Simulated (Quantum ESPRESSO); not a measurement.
## Projected density-of-states run of CuS (part 1 of 3)

The run: projected density-of-states run of CuS (P-6m2, 2 atoms in the cell). Method and program: Kohn-Sham DFT of a periodic cell, PBE, DFT+U, SSSP 1.3 efficiency PBE, spin-polarised (Quantum ESPRESSO 7.5).

The structure was built on a prototype by a generator; it need not be a known phase.

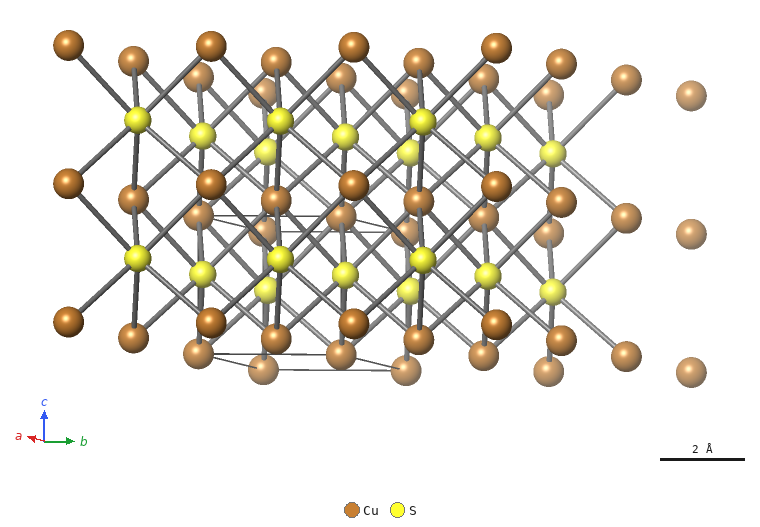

The input geometry (ball-and-stick view of the cell of the calculation, repeated 3 × 3 × 2, seen at an oblique angle).

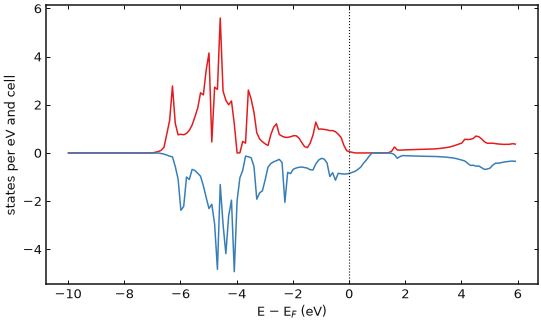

Density of states from the levels on the mesh of the run, whose fine structure reflects that mesh, with energies from the Fermi level of the run (spin down drawn downwards). At the top of the window the curve may fall because the computed bands end.

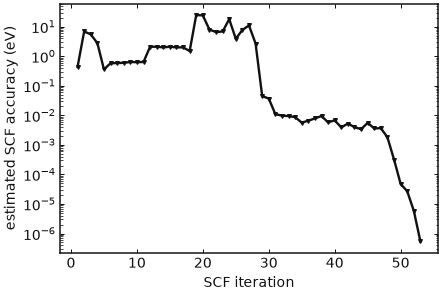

Convergence of the self-consistent field: estimated SCF accuracy against the iteration. The field takes 53 iterations in all.

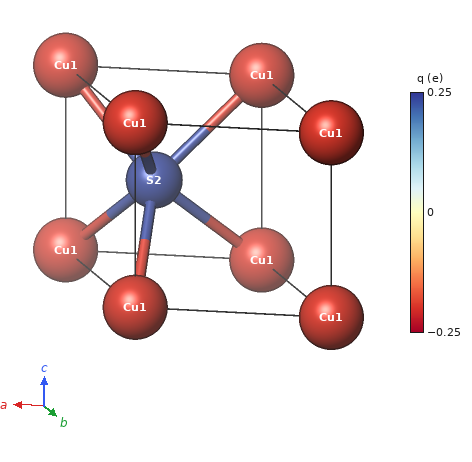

Löwdin charges, as the colour of each atom (ball-and-stick view of the cell of the calculation, seen at an oblique angle; atoms are numbered from 1 in the order of the input). By element: Cu −0.19 and S +0.23 e.

These pictures come from the run below.

**Input**
```
&CONTROL
  calculation = 'scf'
  prefix = 'pwscf'
  outdir = './tmp'
  pseudo_dir = './pseudo'
  tprnfor = .true.
  disk_io = 'low'
/
&SYSTEM
  ibrav = 0
  nat = 2
  ntyp = 2
  ecutwfc = 55
  ecutrho = 440
  nbnd = 18
  occupations = 'smearing'
  smearing = 'gaussian'
  degauss = 0.00367493
  nspin = 2
  starting_magnetization(1) = 0.0909
  starting_magnetization(2) = 0
  nosym = .true.
  starting_ns_eigenvalue(1,1,1) = 1
  starting_ns_eigenvalue(2,1,1) = 1
  starting_ns_eigenvalue(3,1,1) = 1
  starting_ns_eigenvalue(4,1,1) = 1
  starting_ns_eigenvalue(5,1,1) = 1
  starting_ns_eigenvalue(1,2,1) = 0
  starting_ns_eigenvalue(2,2,1) = 1
  starting_ns_eigenvalue(3,2,1) = 1
  starting_ns_eigenvalue(4,2,1) = 1
  starting_ns_eigenvalue(5,2,1) = 1
/
&ELECTRONS
  conv_thr = 8d-08
  electron_maxstep = 120
  mixing_beta = 0.3
  mixing_ndim = 12
  mixing_fixed_ns = 5
/
ATOMIC_SPECIES
Cu    63.5460 Cu.paw.z_11.ld1.psl.v1.0.0-low.upf
S     32.0600 s_pbe_v1.4.uspp.F.UPF
CELL_PARAMETERS angstrom
   3.4355487200    0.0000000000    0.0000000000
  -1.7177743600    2.9752724700    0.0000000000
   0.0000000000    0.0000000000    3.3529253400
ATOMIC_POSITIONS crystal
Cu     0.0000000000    0.0000000000    0.0000000000
S      0.6666666667    0.3333333333    0.5000000000
K_POINTS automatic
3 3 3 0 0 0
HUBBARD {atomic}
U Cu-3d 7.0
```

**File nscf.in**
```
&CONTROL
  calculation = 'nscf'
  prefix = 'pwscf'
  outdir = './tmp'
  pseudo_dir = './pseudo'
  disk_io = 'low'
/
&SYSTEM
  ibrav = 0
  nat = 2
  ntyp = 2
  ecutwfc = 55
  ecutrho = 440
  nbnd = 18
  occupations = 'tetrahedra_opt'
  nspin = 2
  starting_magnetization(1) = 0.0909
  starting_magnetization(2) = 0
  nosym = .true.
  starting_ns_eigenvalue(1,1,1) = 1
  starting_ns_eigenvalue(2,1,1) = 1
  starting_ns_eigenvalue(3,1,1) = 1
  starting_ns_eigenvalue(4,1,1) = 1
  starting_ns_eigenvalue(5,1,1) = 1
  starting_ns_eigenvalue(1,2,1) = 0
  starting_ns_eigenvalue(2,2,1) = 1
  starting_ns_eigenvalue(3,2,1) = 1
  starting_ns_eigenvalue(4,2,1) = 1
  starting_ns_eigenvalue(5,2,1) = 1
/
&ELECTRONS
  conv_thr = 1d-08
  electron_maxstep = 120
  mixing_beta = 0.3
  mixing_ndim = 12
  mixing_fixed_ns = 5
/
ATOMIC_SPECIES
Cu    63.5460 Cu.paw.z_11.ld1.psl.v1.0.0-low.upf
S     32.0600 s_pbe_v1.4.uspp.F.UPF
CELL_PARAMETERS angstrom
   3.4355487200    0.0000000000    0.0000000000
  -1.7177743600    2.9752724700    0.0000000000
   0.0000000000    0.0000000000    3.3529253400
ATOMIC_POSITIONS crystal
Cu     0.0000000000    0.0000000000    0.0000000000
S      0.6666666667    0.3333333333    0.5000000000
K_POINTS automatic
5 5 5 0 0 0
HUBBARD {atomic}
U Cu-3d 7.0
```

**File projwfc.in**
```
&PROJWFC
  prefix = 'pwscf'
  outdir = './tmp'
  filpdos = 'p'
  Emin = -8
  Emax = 17
  DeltaE = 0.05
/
```

Command:
```bash
OMP_NUM_THREADS=1 pw.x -in pw.in > pw.out
OMP_NUM_THREADS=1 pw.x -in nscf.in > nscf.out
OMP_NUM_THREADS=1 projwfc.x -in projwfc.in > projwfc.out
```

**What the program printed**
```
This program is part of the open-source Quantum ESPRESSO suite
     for quantum simulation of materials; please cite
         "P. Giannozzi et al., J. Phys.:Condens. Matter 21 395502 (2009);
         "P. Giannozzi et al., J. Phys.:Condens. Matter 29 465901 (2017);
         "P. Giannozzi et al., J. Chem. Phys. 152 154105 (2020);
          URL
     in publications or presentations arising from this work. More details at

     file Cu.paw.z_11.ld1.psl.v1.0.0-low.upf: wavefunction(s)  4S 3D renormalized

     G-vector sticks info
     --------------------
     sticks:   dense  smooth     PW     G-vecs:    dense   smooth      PW
     Sum        1285     649    199                36163    12845    2135

     Using Slab Decomposition

     bravais-lattice index     =            0
     lattice parameter (alat)  =       6.4922  a.u.
     unit-cell volume          =     231.2828 (a.u.)^3
     number of atoms/cell      =            2
     number of atomic types    =            2
     number of electrons       =        17.00
     number of Kohn-Sham states=           18
     kinetic-energy cutoff     =      55.0000  Ry
     charge density cutoff     =     440.0000  Ry
     scf convergence threshold =      8.0E-08
     mixing beta               =       0.3000
     number of iterations used =           12  plain     mixing
     Exchange-correlation=  SLA  PW   PBX  PBC
                           (   1   4   3   4   0   0   0)
     Hubbard projectors: atomic
     Hubbard parameters of DFT+U (Dudarev formulation) in eV:
     U(Cu-3d) =  7.0000

     Internal variables: lda_plus_u =T, lda_plus_u_kind = 0

     Internal variables: orbital_resolved =F, hub_pot_fix =F, apply_U = F

     celldm(1)=   6.492246  celldm(2)=   0.000000  celldm(3)=   0.000000
     celldm(4)=   0.000000  celldm(5)=   0.000000  celldm(6)=   0.000000

     crystal axes: (cart. coord. in units of alat)
               a(1) = (   1.000000   0.000000   0.000000 )
               a(2) = (  -0.500000   0.866025   0.000000 )
               a(3) = (   0.000000   0.000000   0.975950 )

     reciprocal axes: (cart. coord. in units 2 pi/alat)
               b(1) = (  1.000000  0.577350 -0.000000 )
               b(2) = (  0.000000  1.154701  0.000000 )
               b(3) = (  0.000000 -0.000000  1.024642 )

     PseudoPot. # 1 for Cu read from file:
     Cu.paw.z_11.ld1.psl.v1.0.0-low.upf
     Pseudo is Projector augmented-wave + core cor, Zval = 11.0
     Generated using &quot;atomic&quot; code by A. Dal Corso  v.6.3MaX
     Shape of augmentation charge: PSQ
     Using radial grid of 1199 points,  6 beta functions with:
                l(1) =   0
                l(2) =   0
                l(3) =   1
                l(4) =   1
                l(5) =   2
                l(6) =   2
     Q(r) pseudized with 0 coefficients

     PseudoPot. # 2 for S  read from file:
     s_pbe_v1.4.uspp.F.UPF
     Pseudo is Ultrasoft + core correction, Zval =  6.0
     Generated by new atomic code, or converted to UPF format
     Using radial grid of  907 points,  6 beta functions with:
                l(1) =   0
                l(2) =   0
                l(3) =   1
                l(4) =   1
                l(5) =   2
                l(6) =   2
     Q(r) pseudized with  8 coefficients,  rinner =    1.300   1.300   1.300
                                                       1.300   1.300

     atomic species   valence    mass     pseudopotential
     Cu               11.00    63.54600     Cu( 1.00)
     S                 6.00    32.06000     S ( 1.00)

     Starting magnetic structure
     atomic species   magnetization
     Cu              0.091
     S               0.000

     No symmetry found

   Cartesian axes

     site n.     atom                  positions (alat units)
         1        Cu     tau(   1) = (   0.0000000   0.0000000   0.0000000  )
         2        S      tau(   2) = (   0.5000000   0.2886751   0.4879752  )

     number of k points=    14  Gaussian smearing, width (Ry)=  0.0037
                       cart. coord. in units 2pi/alat
        k(    1) = (   0.0000000   0.0000000   0.0000000), wk =   0.0370370
        k(    2) = (   0.0000000   0.0000000   0.3415474), wk =   0.0740741
        k(    3) = (   0.0000000   0.3849002   0.0000000), wk =   0.0740741
        k(    4) = (   0.0000000   0.3849002   0.3415474), wk =   0.0740741
        k(    5) = (   0.0000000   0.3849002  -0.3415474), wk =   0.0740741
        k(    6) = (   0.3333333   0.1924501   0.0000000), wk =   0.0740741
        k(    7) = (   0.3333333   0.1924501   0.3415474), wk =   0.0740741
        k(    8) = (   0.3333333   0.1924501  -0.3415474), wk =   0.0740741
        k(    9) = (   0.3333333   0.5773503   0.0000000), wk =   0.0740741
        k(   10) = (   0.3333333   0.5773503   0.3415474), wk =   0.0740741
        k(   11) = (   0.3333333   0.5773503  -0.3415474), wk =   0.0740741
        k(   12) = (   0.3333333  -0.1924501   0.0000000), wk =   0.0740741
        k(   13) = (   0.3333333  -0.1924501   0.3415474), wk =   0.0740741
        k(   14) = (   0.3333333  -0.1924501  -0.3415474), wk =   0.0740741

     Dense  grid:    36163 G-vectors     FFT dimensions: (  45,  45,  45)

     Smooth grid:    12845 G-vectors     FFT dimensions: (  32,  32,  30)

     Generating pointlists ...
     new r_m :   0.3118 (alat units)  2.0245 (a.u.) for type    1
     new r_m :   0.3118 (alat units)  2.0245 (a.u.) for type    2

     Initial potential from superposition of free atoms

     starting charge      16.9997, renormalised to      17.0000
     Number of Hubbard iterations with fixed ns =  5

     STARTING HUBBARD OCCUPATIONS:

     =================== HUBBARD OCCUPATIONS ===================
     ------------------------ ATOM    1 ------------------------
     Tr[ns(  1)] (up, down, total) =   5.00000  4.50000  9.50000
     Atomic magnetic moment for atom   1 =   0.50000
     SPIN  1
     eigenvalues:
       1.000  1.000  1.000  1.000  1.000
     eigenvectors (columns):
       1.000  0.000  0.000  0.000  0.000
       0.000  1.000  0.000  0.000  0.000
       0.000  0.000  1.000  0.000  0.000
       0.000  0.000  0.000  1.000  0.000
       0.000  0.000  0.000  0.000  1.000
     occupation matrix ns (before diag.):
       1.000  0.000  0.000  0.000  0.000
       0.000  1.000  0.000  0.000  0.000
       0.000  0.000  1.000  0.000  0.000
       0.000  0.000  0.000  1.000  0.000
       0.000  0.000  0.000  0.000  1.000
     SPIN  2
     eigenvalues:
       0.900  0.900  0.900  0.900  0.900
     eigenvectors (columns):
       1.000  0.000  0.000  0.000  0.000
       0.000  1.000  0.000  0.000  0.000
       0.000  0.000  1.000  0.000  0.000
       0.000  0.000  0.000  1.000  0.000
       0.000  0.000  0.000  0.000  1.000
     occupation matrix ns (before diag.):
       0.900  0.000  0.000  0.000  0.000
       0.000  0.900  0.000  0.000  0.000
       0.000  0.000  0.900  0.000  0.000
       0.000  0.000  0.000  0.900  0.000
       0.000  0.000  0.000  0.000  0.900

     Number of occupied Hubbard levels =    9.5000

     Atomic wfc used for Hubbard projectors are NOT orthogonalized

     Starting wfcs are   13 randomized atomic wfcs +    5 random wfcs

     Self-consistent Calculation

     iteration #  1     ecut=    55.00 Ry     beta= 0.30
     Davidson diagonalization with overlap
     ethr =  1.00E-02,  avg # of iterations =  5.5

     =================== HUBBARD OCCUPATIONS ===================
     ------------------------ ATOM    1 ------------------------
     Tr[ns(  1)] (up, down, total) =   4.97362  4.88548  9.85910
     Atomic magnetic moment for atom   1 =   0.08814
     SPIN  1
     eigenvalues:
       0.992  0.992  0.996  0.996  0.997
     eigenvectors (columns):
       0.011  0.001 -0.057 -0.013  0.998
       0.530 -0.848  0.001  0.004 -0.004
       0.847  0.530  0.029 -0.005 -0.008
      -0.018 -0.014  0.623 -0.781  0.025
      -0.018 -0.008  0.779  0.624  0.053
     occupation matrix ns (before diag.):
       0.997 -0.000 -0.000  0.000  0.000
      -0.000  0.992 -0.000 -0.000  0.000
      -0.000 -0.000  0.992  0.000  0.000
       0.000 -0.000  0.000  0.996 -0.000
       0.000  0.000  0.000 -0.000  0.996
     SPIN  2
     eigenvalues:
       0.956  0.960  0.987  0.987  0.995
     eigenvectors (columns):
       0.008 -0.005 -0.008  0.020  1.000
      -0.794  0.608 -0.004  0.026  0.009
      -0.608 -0.794 -0.007  0.001  0.001
       0.008 -0.012  0.779  0.627 -0.007
      -0.021  0.009  0.627 -0.779  0.021
     occupation matrix ns (before diag.):
       0.995  0.000  0.000 -0.000  0.000
       0.000  0.957 -0.002  0.000 -0.001
       0.000 -0.002  0.958 -0.000 -0.000
      -0.000  0.000 -0.000  0.987 -0.000
       0.000 -0.001 -0.000 -0.000  0.987

     Number of occupied Hubbard levels =    9.8591

     WARNING!!! Modifying starting ns matrices according to input values

     =================== HUBBARD OCCUPATIONS ===================
     ------------------------ ATOM    1 ------------------------
     Tr[ns(  1)] (up, down, total) =   5.00000  4.00000  9.00000
     Atomic magnetic moment for atom   1 =   1.00000
     SPIN  1
     eigenvalues:
       1.000  1.000  1.000  1.000  1.000
     eigenvectors (columns):
      -0.045 -0.623 -0.729  0.000  0.282
       0.764  0.165 -0.380  0.000 -0.495
      -0.549 -0.175 -0.128  0.000 -0.807
       0.336 -0.744  0.555  0.000 -0.155
      -0.000  0.000  0.000  1.000  0.000
     occupation matrix ns (before diag.):
       1.000 -0.000 -0.000 -0.000  0.000
      -0.000  1.000  0.000 -0.000 -0.000
      -0.000  0.000  1.000  0.000 -0.000
      -0.000 -0.000  0.000  1.000  0.000
       0.000 -0.000 -0.000  0.000  1.000
     SPIN  2
     eigenvalues:
       0.000  1.000  1.000  1.000  1.000
     eigenvectors (columns):
       0.008 -0.265 -0.016  0.036 -0.963
      -0.794  0.132  0.442 -0.391 -0.065
      -0.608 -0.183 -0.598  0.483  0.073
       0.008 -0.929  0.095 -0.263  0.244
      -0.021 -0.128  0.661  0.737  0.052
     occupation matrix ns (before diag.):
       1.000  0.006  0.005 -0.000  0.000
       0.006  0.370 -0.483  0.006 -0.016
       0.005 -0.483  0.630  0.005 -0.013
      -0.000  0.006  0.005  1.000  0.000
       0.000 -0.016 -0.013  0.000  1.000

     Number of occupied Hubbard levels =    9.0000

     RESET ns to initial values (iter <= mixing_fixed_ns)

     Threshold (ethr) on eigenvalues was too large:
     Diagonalizing with lowered threshold

     Davidson diagonalization with overlap
     ethr =  1.89E-04,  avg # of iterations =  5.6

     RESET ns to initial values (iter <= mixing_fixed_ns)

     total energy              =    -237.30844612 Ry
     estimated scf accuracy    <       0.03256528 Ry

     total magnetization       =     0.55 Bohr mag/cell
     absolute magnetization    =     0.55 Bohr mag/cell

     iteration #  2     ecut=    55.00 Ry     beta= 0.30
     Davidson diagonalization with overlap
     ethr =  1.92E-04,  avg # of iterations =  1.1

     RESET ns to initial values (iter <= mixing_fixed_ns)

     total energy              =    -237.03550149 Ry
     estimated scf accuracy    <       0.50898848 Ry

     total magnetization       =     1.00 Bohr mag/cell
     absolute magnetization    =     1.00 Bohr mag/cell

     iteration #  3     ecut=    55.00 Ry     beta= 0.30
     Davidson diagonalization with overlap
     ethr =  1.92E-04,  avg # of iterations =  1.0

     RESET ns to initial values (iter <= mixing_fixed_ns)

     total energy              =    -236.98206617 Ry
     estimated scf accuracy    <       0.40423828 Ry

     total magnetization       =     1.00 Bohr mag/cell
     absolute magnetization    =     1.00 Bohr mag/cell
```

Time and hardware: the Quantum ESPRESSO run behind this (2 atoms in its input) took 2.1 min on one thread of Arm Neoverse V2. The host was shared with other jobs, which can slow a run.
